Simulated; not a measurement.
**Honeycomb AsSb monolayer in a perpendicular field**

What dipole does a perpendicular field induce in the honeycomb AsSb monolayer, and does the gap follow? A positive field points along +c.

Main program and level: unnamed code; plane-wave DFT, PBE-D3(BJ), built-in PAW.

### Step 1. Set-up

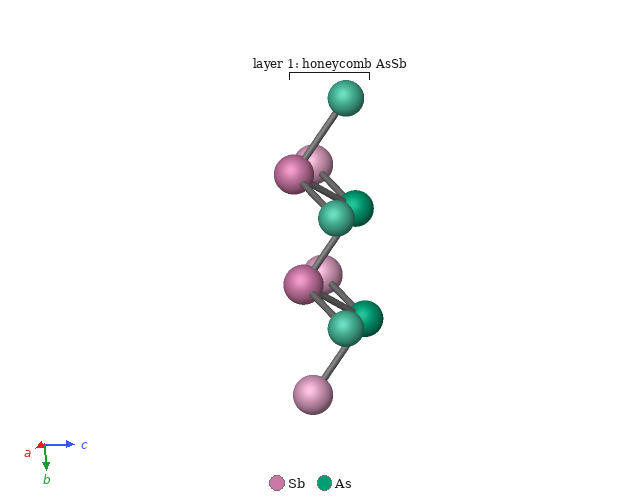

Start, viewed from the side, with the c axis across the page; antimony pink, arsenic teal. 1×2×1 cells are drawn. Some periodic images of atoms are drawn too.

The cell holds 2 atoms: 1 Sb and 1 As. Cell: a = 3.860 Å, b = 3.860 Å, c = 34.020 Å, α = 90.0°, β = 90.0°, γ = 120.0°. Vacuum lies along c.

Structure file:

```cif
data_structure
_symmetry_space_group_name_H-M 'P 1'
_symmetry_Int_Tables_number 1
_cell_length_a 3.8600
_cell_length_b 3.8600
_cell_length_c 34.0200
_cell_angle_alpha 90.000
_cell_angle_beta 90.000
_cell_angle_gamma 120.000
_cell_volume 438.97
loop_
_atom_site_label
_atom_site_type_symbol
_atom_site_fract_x
_atom_site_fract_y
_atom_site_fract_z
_atom_site_occupancy
Sb1 Sb 0.66667 0.33333 0.47766 1
As2 As 0.33333 0.66667 0.52234 1
```

### Step 2. Relaxation

The starting cell is a guess, so the in-plane lattice and the atoms are relaxed first, with the slab cut off from its images along the normal.

File input.yaml:

```yaml
crystal:
  lattice:
    - [3.86, 0.0, 0.0]
    - [-1.93, 3.3428580586, 0.0]
    - [0.0, 0.0, 34.0199999988]
  atoms:
    - { symbol: Sb, position: [0.6666666667, 0.3333333333, 0.4776601999] }
    - { symbol: As, position: [0.3333333333, 0.6666666667, 0.5223398001] }
  periodic: [true, true, false]
kpoints:
  mp_grid: { grid: [12, 12, 1] }
hamiltonian:
  xc: pbe
  dispersion: d3bj
scf:
  occupations: { method: fermi_dirac, width: 0.05 }
  convergence: { dr2_threshold: 1.0e-09 }
relax:
  f_tol: 0.004
  max_steps: 90
  cell: {}
output:
  write_potential: true
  write_density: true
  volumetric_format: npy
```

Started as:

```
> dft run input.yaml --threads 2 --pin off --max-ram 3072MiB --backend cpu --events-out ev --progress --plain --runs-dir out
```

Numbers of over 12 decimals in the logs are rounded to 6 here.

Output:

```text
Warning: relax.cell: scf.convergence.dr2_threshold = 1e-9 eV is looser than the 1.50704089538e-10 eV advised for a relaxation that steers and ends on the stress (1e-10 eV for each atom of the cell: 2, times the square of relax.cell.stress_2d_tol = 0.05 N/m over 11.5 Å (the atoms' height at the walk's start and 5 Å past either face), 4.340e-2 GPa, over a crystal's default 0.05). What an SCF threshold leaves in a stress goes as its square root, and in the free energy as the threshold itself, and one threshold admits the most on a small cell: [figures from the program's tests cut] Set scf.convergence.dr2_threshold to 1.50704089538e-10 eV or tighter. [rest of the remark cut]
Engine: dft, aarch64-unknown-linux-gnu
Pseudopotentials: kind: paw
Pseudopotential: Sb, paw, valence charge 15, recommended cutoff 420 eV (normal), Sb.paw
Pseudopotential: As, paw, valence charge 15, recommended cutoff 420 eV (normal), As.paw
Functional definition: PBE
  parameter kappa = 0.804
  parameter beta = 0.066725
  exchange = pbe_x(kappa = kappa, mu = beta*pi^2/3)
  correlation = pbe_c(beta = beta)
Crystal: 2 atoms, lattice volume = 438.975 Å³
Basis set: ecut = 420 eV, 8645 PW (Γ), exchange–correlation on 54×54×480 points (8 copies of the dense FFT grid, shifted against one another)
Bands: 19, of which v1, the nominal top of the filled ones, is band 15 counted from 1 (14 counted from 0)
Symmetry: 6 space group operations
Space group: P3m1 (ITA 156), of the structure as read, at distance tolerance 7.6e-5 Å
k-points: 19 of 144 (time reversal used)
Non-local potential: Sb, projectors of the file, l = 0: 2, l = 1: 2, l = 2: 2, l = 3: 2
Non-local potential: As, projectors of the file, l = 0: 2, l = 1: 2, l = 2: 3, l = 3: 1
PAW form: soft (Blöchl's): semilocal exchange-correlation on the pseudo side does not see the compensation charge
PAW one-centre angular grid: Sb, 590 points (default); XC on 64 Gauss nodes
PAW one-centre angular grid: As, 590 points (default); XC on 64 Gauss nodes
Initial density: superposition of atomic densities (neutral atoms: chi_scale 0, normalization atom), corrected by the library's trained network
Initial wavefunctions: pseudopotential atomic-orbital guess
Functional: x = pbe(κ = 0.804, μ = 0.219515), c = pbe(β = 0.066725)
SCF iter   1: F=—  HF=-11340.984023 eV  |F-HF|=—  |Δ(HF+E_count)|=         —  Δρ=1.13e-3  dr2=5.75e-2  ethr=1.77e-3  ⟨swp⟩=11.6  Hψ=2712  notcnv=0
preconditioner: auto → Resta (q_TF=auto, 1.745 Å⁻¹)  ε∞=1.4  [insulator: Δε(μ)=1.442 eV  Ē_g=8.524 eV  σ=0.050 eV  W_gap=1.00  n_scr=18 (ndim 8)  ℏωp=5.6 eV  f_vac=0.826  D(μ)=0.00/eV (n_scr^D=0)  ε∞_Penn≈1.4  vacuum switching on, ρ_ref=5.3e-3 e/Å³]
SCF iter   2: F=—  HF=-11341.006299 eV  |F-HF|=—  |Δ(HF+E_count)|=   2.23e-2  Δρ=2.33e-3  dr2=2.61e-1  ethr=1.92e-4  ⟨swp⟩=5.1  Hψ=1002  notcnv=0  recentre
SCF iter   3: F=—  HF=-11340.976999 eV  |F-HF|=—  |Δ(HF+E_count)|=   2.93e-2  Δρ=3.95e-4  dr2=1.46e-3  ethr=1.92e-4  ⟨swp⟩=4.1  Hψ=874  notcnv=0
SCF iter   4: F=—  HF=-11340.978595 eV  |F-HF|=—  |Δ(HF+E_count)|=   1.60e-3  Δρ=5.29e-4  dr2=1.90e-3  ethr=4.86e-6  ⟨swp⟩=3.9  Hψ=1009  notcnv=0
SCF iter   5: F=—  HF=-11340.978050 eV  |F-HF|=—  |Δ(HF+E_count)|=   5.45e-4  Δρ=2.29e-4  dr2=3.31e-4  ethr=4.86e-6  ⟨swp⟩=2.7  Hψ=626  notcnv=0
SCF iter   6: F=—  HF=-11340.977936 eV  |F-HF|=—  |Δ(HF+E_count)|=   1.13e-4  Δρ=3.58e-5  dr2=8.88e-6  ethr=1.10e-6  ⟨swp⟩=2.0  Hψ=587  notcnv=0
SCF iter   7: F=—  HF=-11340.977926 eV  |F-HF|=—  |Δ(HF+E_count)|=   1.02e-5  Δρ=1.51e-5  dr2=1.34e-6  ethr=2.96e-8  ⟨swp⟩=3.0  Hψ=721  notcnv=0
SCF iter   8: F=—  HF=-11340.977937 eV  |F-HF|=—  |Δ(HF+E_count)|=   1.09e-5  Δρ=2.26e-6  dr2=3.97e-8  ethr=4.48e-9  ⟨swp⟩=2.7  Hψ=594  notcnv=0
SCF iter   9: F=—  HF=-11340.977937 eV  |F-HF|=—  |Δ(HF+E_count)|=   1.13e-8  Δρ=4.36e-7  dr2=1.16e-9  ethr=1.32e-10  ⟨swp⟩=3.2  Hψ=735  notcnv=0
SCF iter  10: F=-11340.977937 eV  HF=-11340.977937 eV  |F-HF|=2.87e-10  |Δ(HF+E_count)|=  3.64e-10  Δρ=8.71e-8  dr2=6.29e-11  ethr=3.33e-12  ⟨swp⟩=11.4  Hψ=2382  notcnv=0
SCF 1 converged in 10 iterations: F = -11340.977937 eV  dr2 = 6.29e-11
  greatest PAW one-centre occupation: 0.999 electrons in one spin orbital (limit 2), on the As atom at site 1 (counted from 0), in its partial waves of l = 2
relax step   1: F+E_penalty+E_count = -11340.97793716 eV  Δ(F+E_penalty+E_count) = +0.000e0 eV  max|allowed force component| = 1.264e-1 eV/Å  Δτ_max = 0.0000 Å  P = -0.579 N/m  Ω = 438.975 Å³  fix = [c, alpha, beta]  reactions: c -0.000 N/m  (10 SCF iters, accepted)
Crystal: 2 atoms, lattice volume = 434.565 Å³
Basis set: ecut = 420 eV, 8477 PW (Γ), exchange–correlation on 54×54×480 points (8 copies of the dense FFT grid, shifted against one another)
Initial density: handed on by an earlier stage of this run
Initial wavefunctions: those handed on with the density
iter 1 solved again at ethr=5.26e-6 eV; its pass at ethr=3.10e-3 eV (dr2=1.58e-3 eV) is discarded
SCF iter   1: F=—  HF=-11340.978273 eV  |F-HF|=—  |Δ(HF+E_count)|=         —  Δρ=4.68e-4  dr2=1.27e-3  ethr=5.26e-6  ⟨swp⟩=2.9  Hψ=2520  notcnv=0
preconditioner: auto → Resta (q_TF=auto, 1.747 Å⁻¹)  ε∞=1.4  [insulator: Δε(μ)=1.538 eV  Ē_g=8.690 eV  σ=0.050 eV  W_gap=1.00  n_scr=18 (ndim 8)  ℏωp=5.6 eV  f_vac=0.825  D(μ)=0.00/eV (n_scr^D=0)  ε∞_Penn≈1.4  vacuum switching on, ρ_ref=5.5e-3 e/Å³]
SCF iter   2: F=—  HF=-11340.977918 eV  |F-HF|=—  |Δ(HF+E_count)|=   3.55e-4  Δρ=2.18e-4  dr2=1.56e-4  ethr=4.24e-6  ⟨swp⟩=3.2  Hψ=670  notcnv=0
SCF iter   3: F=—  HF=-11340.977912 eV  |F-HF|=—  |Δ(HF+E_count)|=   6.24e-6  Δρ=7.03e-5  dr2=7.95e-5  ethr=5.19e-7  ⟨swp⟩=2.7  Hψ=578  notcnv=0
SCF iter   4: F=—  HF=-11340.977924 eV  |F-HF|=—  |Δ(HF+E_count)|=   1.23e-5  Δρ=6.61e-5  dr2=1.98e-4  ethr=2.65e-7  ⟨swp⟩=2.7  Hψ=483  notcnv=0
SCF iter   5: F=—  HF=-11340.977903 eV  |F-HF|=—  |Δ(HF+E_count)|=   2.09e-5  Δρ=8.99e-6  dr2=4.89e-7  ethr=2.65e-7  ⟨swp⟩=2.2  Hψ=428  notcnv=0
SCF iter   6: F=—  HF=-11340.977922 eV  |F-HF|=—  |Δ(HF+E_count)|=   1.94e-5  Δρ=2.35e-6  dr2=3.44e-8  ethr=1.63e-9  ⟨swp⟩=3.8  Hψ=738  notcnv=0
SCF iter   7: F=—  HF=-11340.977922 eV  |F-HF|=—  |Δ(HF+E_count)|=   8.35e-9  Δρ=6.44e-7  dr2=1.42e-9  ethr=1.15e-10  ⟨swp⟩=3.3  Hψ=670  notcnv=0
SCF iter   8: F=-11340.977922 eV  HF=-11340.977922 eV  |F-HF|=1.64e-10  |Δ(HF+E_count)|=   1.63e-9  Δρ=1.32e-7  dr2=1.11e-10  ethr=3.33e-12  ⟨swp⟩=11.7  Hψ=2507  notcnv=0
SCF 2 converged in 8 iterations: F = -11340.977922 eV  dr2 = 1.11e-10
relax step   2: F+E_penalty+E_count = -11340.97792241 eV  Δ(F+E_penalty+E_count) = +1.475e-5 eV  max|allowed force component| = 2.865e-1 eV/Å  Δτ_max = 0.0162 Å  P = -0.005 N/m  Ω = 434.565 Å³  energy of the carried Pulay correction = +9.854e-5 eV  fix = [c, alpha, beta]  (8 SCF iters, rejected (line search))
Crystal: 2 atoms, lattice volume = 436.814 Å³
Basis set: ecut = 420 eV, 8573 PW (Γ), exchange–correlation on 54×54×480 points (8 copies of the dense FFT grid, shifted against one another)
iter 1 solved again at ethr=2.98e-6 eV; its pass at ethr=3.10e-3 eV (dr2=8.95e-4 eV) is discarded
SCF iter   1: F=—  HF=-11340.980636 eV  |F-HF|=—  |Δ(HF+E_count)|=         —  Δρ=3.47e-4  dr2=7.41e-4  ethr=2.98e-6  ⟨swp⟩=3.0  Hψ=2533  notcnv=0
preconditioner: auto → Resta (q_TF=auto, 1.746 Å⁻¹)  ε∞=1.4  [insulator: Δε(μ)=1.475 eV  Ē_g=8.617 eV  σ=0.050 eV  W_gap=1.00  n_scr=18 (ndim 8)  ℏωp=5.6 eV  f_vac=0.824  D(μ)=0.00/eV (n_scr^D=0)  ε∞_Penn≈1.4  vacuum switching on, ρ_ref=5.4e-3 e/Å³]
SCF iter   2: F=—  HF=-11340.980424 eV  |F-HF|=—  |Δ(HF+E_count)|=   2.12e-4  Δρ=1.66e-4  dr2=8.45e-5  ethr=2.47e-6  ⟨swp⟩=3.2  Hψ=612  notcnv=0
SCF iter   3: F=—  HF=-11340.980413 eV  |F-HF|=—  |Δ(HF+E_count)|=   1.04e-5  Δρ=5.04e-5  dr2=4.94e-5  ethr=2.82e-7  ⟨swp⟩=3.3  Hψ=674  notcnv=0
SCF iter   4: F=—  HF=-11340.980422 eV  |F-HF|=—  |Δ(HF+E_count)|=   8.20e-6  Δρ=5.41e-5  dr2=1.20e-4  ethr=1.65e-7  ⟨swp⟩=3.4  Hψ=523  notcnv=0  recentre
SCF iter   5: F=—  HF=-11340.980409 eV  |F-HF|=—  |Δ(HF+E_count)|=   1.23e-5  Δρ=1.26e-5  dr2=1.06e-6  ethr=1.65e-7  ⟨swp⟩=2.1  Hψ=400  notcnv=0
SCF iter   6: F=—  HF=-11340.980422 eV  |F-HF|=—  |Δ(HF+E_count)|=   1.22e-5  Δρ=3.92e-6  dr2=8.23e-8  ethr=3.53e-9  ⟨swp⟩=3.1  Hψ=555  notcnv=0
SCF iter   7: F=—  HF=-11340.980422 eV  |F-HF|=—  |Δ(HF+E_count)|=   3.70e-9  Δρ=1.21e-6  dr2=4.36e-9  ethr=2.74e-10  ⟨swp⟩=2.5  Hψ=618  notcnv=0
SCF iter   8: F=-11340.980422 eV  HF=-11340.980422 eV  |F-HF|=2.22e-10  |Δ(HF+E_count)|=   2.23e-9  Δρ=2.37e-7  dr2=1.80e-10  ethr=3.33e-12  ⟨swp⟩=11.6  Hψ=2483  notcnv=0
SCF 3 converged in 8 iterations: F = -11340.980422 eV  dr2 = 1.80e-10
relax step   3: F+E_penalty+E_count = -11340.98042158 eV  Δ(F+E_penalty+E_count) = -2.484e-3 eV  max|allowed force component| = 1.350e-2 eV/Å  Δτ_max = 0.0039 Å  P = -0.374 N/m  Ω = 436.814 Å³  energy of the carried Pulay correction = +4.815e-5 eV  fix = [c, alpha, beta]  reactions: c -0.000 N/m  (8 SCF iters, accepted)
[...]
relax step   4: F+E_penalty+E_count = -11340.98263574 eV  Δ(F+E_penalty+E_count) = -2.214e-3 eV  max|allowed force component| = 2.179e-2 eV/Å  Δτ_max = 0.0024 Å  P = -0.025 N/m  Ω = 431.215 Å³  energy of the carried Pulay correction = +1.741e-4 eV  fix = [c, alpha, beta]  reactions: c -0.000 N/m  (8 SCF iters, accepted)
[...]
relax step   5: F+E_penalty+E_count = -11340.98270179 eV  Δ(F+E_penalty+E_count) = -6.605e-5 eV  max|allowed force component| = 2.369e-3 eV/Å  Δτ_max = 0.0014 Å  P = +0.002 N/m  Ω = 430.497 Å³  energy of the carried Pulay correction = +1.903e-4 eV  fix = [c, alpha, beta]  reactions: c +0.000 N/m  (6 SCF iters, accepted)
Initial wavefunctions: pseudopotential atomic-orbital guess (no wavefunctions were taken with the density)
iter 1 solved again at ethr=7.87e-7 eV; its pass at ethr=3.10e-3 eV (dr2=2.36e-4 eV) is discarded
SCF iter   1: F=—  HF=-11340.982504 eV  |F-HF|=—  |Δ(HF+E_count)|=         —  Δρ=6.11e-6  dr2=2.96e-8  ethr=7.87e-7  ⟨swp⟩=5.5  Hψ=4113  notcnv=0
eigensolver tolerance schedule: the retry pair's looser diagonalisation over-reported the residual by 7981.67 of it (diagonalisation noise at an unbounded share of the residual, at the tolerance the schedule requests for it); recorded, not acted on — ethr = c·dr2/N_el stays at c = 1.0e-1
preconditioner: auto → Resta (q_TF=auto, 1.750 Å⁻¹)  ε∞=1.4  [insulator: Δε(μ)=1.402 eV  Ē_g=8.657 eV  σ=0.050 eV  W_gap=1.00  n_scr=18 (ndim 8)  ℏωp=5.7 eV  f_vac=0.824  D(μ)=0.00/eV (n_scr^D=0)  ε∞_Penn≈1.4  vacuum switching on, ρ_ref=5.4e-3 e/Å³]
SCF iter   2: F=—  HF=-11340.982512 eV  |F-HF|=—  |Δ(HF+E_count)|=   8.12e-6  Δρ=3.08e-6  dr2=1.47e-8  ethr=9.86e-11  ⟨swp⟩=4.9  Hψ=1084  notcnv=0
SCF iter   3: F=—  HF=-11340.982512 eV  |F-HF|=—  |Δ(HF+E_count)|=   2.84e-8  Δρ=1.81e-6  dr2=1.19e-7  ethr=4.89e-11  ⟨swp⟩=2.7  Hψ=672  notcnv=0  recentre
SCF iter   4: F=—  HF=-11340.982512 eV  |F-HF|=—  |Δ(HF+E_count)|=   1.27e-8  Δρ=7.00e-7  dr2=3.63e-9  ethr=4.89e-11  ⟨swp⟩=3.2  Hψ=538  notcnv=0
SCF iter   5: F=-11340.982512 eV  HF=-11340.982512 eV  |F-HF|=3.62e-10  |Δ(HF+E_count)|=  4.55e-11  Δρ=4.03e-7  dr2=1.74e-10  ethr=3.33e-12  ⟨swp⟩=13.9  Hψ=3077  notcnv=0
SCF 6 converged in 5 iterations: F = -11340.982512 eV  dr2 = 1.74e-10
relax step   6: F+E_penalty+E_count = -11340.98251235 eV  Δ(F+E_penalty+E_count) = +1.894e-4 eV  max|allowed force component| = 2.410e-3 eV/Å  Δτ_max = 0.0000 Å  P = +0.002 N/m  Ω = 430.497 Å³  fix = [c, alpha, beta]  reactions: c +0.000 N/m  stress off target by 2.41e-3 N/m on what of the cell is left free  SCF on the basis re-selected at this cell (its energy is not comparable with the rows above)  (5 SCF iters)
basis re-selected at this cell: Δ(F+E_penalty+E_count) = +1.894e-4 eV, ΔP = +0.000 N/m vs the last step (what re-selecting the basis moved, of the pressure what is left beyond the Pulay correction that the steps carried, after the strain that the cell walked since its last selection, with what the two solves' SCF thresholds leave and, on support functions, any second-order correction that the steps lacked; it is no m [...]
WARN: The output density's exchange-correlation potential varies sharply where the density is thin. Do not read a vacuum level from v_tot or v_xc, or from such a field of the output density. On a cell that repeats whose density bears no net charge and no dipole along the vacuum's axis use v_es (v_loc + v_h of the components); under efield.dipole_correction with no amplitude use v_es + v_field, which holds any externa [...]
SCF converged after 5 iterations
Free energy (F): -11340.982512 eV
Harris-Foulkes:  -11340.982512 eV  (|F-HF|=3.62e-10)
Internal energy: -11340.982512 eV  (E = F + TS)
E sigma→0 (E₀):  -11340.982512 eV
Entropy (-TS):   -0.000000 eV (-0.000 meV/atom)
Fermi energy:    -4.364135 eV
--- Per-component energies (eV) ---
  E_band       = -835.306237
  E_kinetic    = 308.728140
  E_local      = -51470.343335  (includes V_loc(G=0)·N_el)
  E_nonlocal   = -308.527691
  E_hartree    = 25535.268471
  E_xc         = -216.900200
  E_vxc        = -174.285115  (∫ρ·V_xc dr)
  E_paw        = -6409.917136  (= ΣΔE_a)
  E_vpaw       = -261.415694  (= ΣTr[D̂ρ^β])
  E_aug_tail   = 0.000007  (compensation charges beyond the density's cutoff)
  E_ewald      = 21221.158588
  E_disp       = -0.449357  (pairwise vdW)
  E_smearing   = -0.000000  (= −TS)
  E_closure    = -0.000000  (closes the sum)
  Σ components = -11340.982512   (vs F -11340.982512, Δ=0.00e0)
--- Forces (eV/Å), atoms counted from 1 ---
  atom   1  Sb     0.00000000     0.00000000    -0.00240840
  atom   2  As     0.00000000    -0.00000000     0.00241092
  max |Σ_I F_I| component: 2.52e-6 eV/Å
--- 2D stress c σ (N/m, compression-positive) ---
        0.002413       0.000000       0.000000
        0.000000       0.002413       0.000000
        0.000000       0.000000       0.000000
  P = ½ c Tr σ = 0.0024 N/m
--- Band table (eV; the first three rows and the last of 19) ---
  k-point 0: bands = [... 11 lower, -11.8760, -5.7525, -5.0378, -5.0378, -3.2153, -1.7086, -1.7086, -0.6265]
  k-point 1: bands = [... 11 lower, -11.8603, -5.8309, -5.7068, -5.2190, -2.6635, -1.8790, -1.5384, -0.5068]
  k-point 2: bands = [... 11 lower, -11.8506, -7.0269, -5.6280, -5.6192, -2.9487, -1.3816, -1.2114, -0.1841]
  k-point 18: bands = [... 11 lower, -13.5430, -9.0254, -7.1772, -6.8089, -3.4347, -1.3743, -0.6611, 2.2637]
  the weakly bound empty levels are not read free of the cell's end (no_gap_told)
--- Relaxed structure (5 steps of the walk, 4 accepted, 1 SCFs on fresh bases) ---
  F+E_penalty+E_count = -11340.98251235 eV   max|allowed force component| = 2.410e-3 eV/Å   (the final SCF, on the basis selected at the relaxed cell)
  cell:  # Å, volume = 430.4972 Å³
    - [3.822546, -1.3860832914579185e-18, 0]
    - [-1.911273, 3.310422, 0]
    - [0, 0, 34.0199999988]
  atoms:
    - { symbol: Sb, position: [0.666667, 0.333333, 0.477662] }
    - { symbol: As, position: [0.333333, 0.666667, 0.522338] }
```

Elapsed: 39 s, on 2 threads of Arm Neoverse V2, shared host; peak memory 0.63 GiB.

Step by step:

```csv
step,energy less that of the first step (eV),largest force component (eV/Å),volume (Å³)
1,0.0000,0.1264,438.97
2,0.0000,0.2865,434.56
3,-0.0025,0.0135,436.81
4,-0.0047,0.0218,431.22
5,-0.0048,0.0024,430.50
6*,-0.0046,0.0024,430.50
```

Relaxation steps marked * repeat the geometry before them on a plane-wave basis chosen anew for their cell, so energy and pressure can jump there. Relaxation step 2 was tried and not accepted.

Forces are held to the 6 operations that the run works with; a distortion that breaks them can't arise in this run.

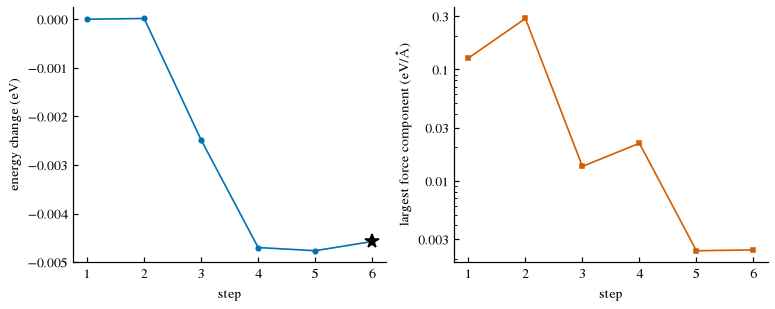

Energy and largest force along the relaxation. Stars mark steps on a basis chosen anew.

```
cell as run  before  after  change
      a (Å)   3.860  3.823  -1.0 %
      b (Å)   3.860  3.823  -1.0 %
```

Final coordinates:

```cif
data_structure
_symmetry_space_group_name_H-M 'P 1'
_symmetry_Int_Tables_number 1
_cell_length_a 3.8225
_cell_length_b 3.8225
_cell_length_c 34.0200
_cell_angle_alpha 90.000
_cell_angle_beta 90.000
_cell_angle_gamma 120.000
_cell_volume 430.50
loop_
_atom_site_label
_atom_site_type_symbol
_atom_site_fract_x
_atom_site_fract_y
_atom_site_fract_z
_atom_site_occupancy
Sb1 Sb 0.66667 0.33333 0.47766 1
As2 As 0.33333 0.66667 0.52234 1
```

The lattice constant a goes from 3.860 to 3.823 Å.

(Continued in part 2 of 2.)

[Logs are printed without paths, hosts, clocks, repeated set-up lines and the standing remarks that a program may print on its own settings, such as how far it seeks lower states.]

[Hosts, paths, dates, database ids (printed as entryN), source tags and the programs' standing remarks are cut or masked in the printed files.]

[Maps of the electrostatic potential energy from the program leave out the sawtooth potential of an applied field or a dipole correction, so their vacuum need not be flat; planar profiles and work functions include it.]
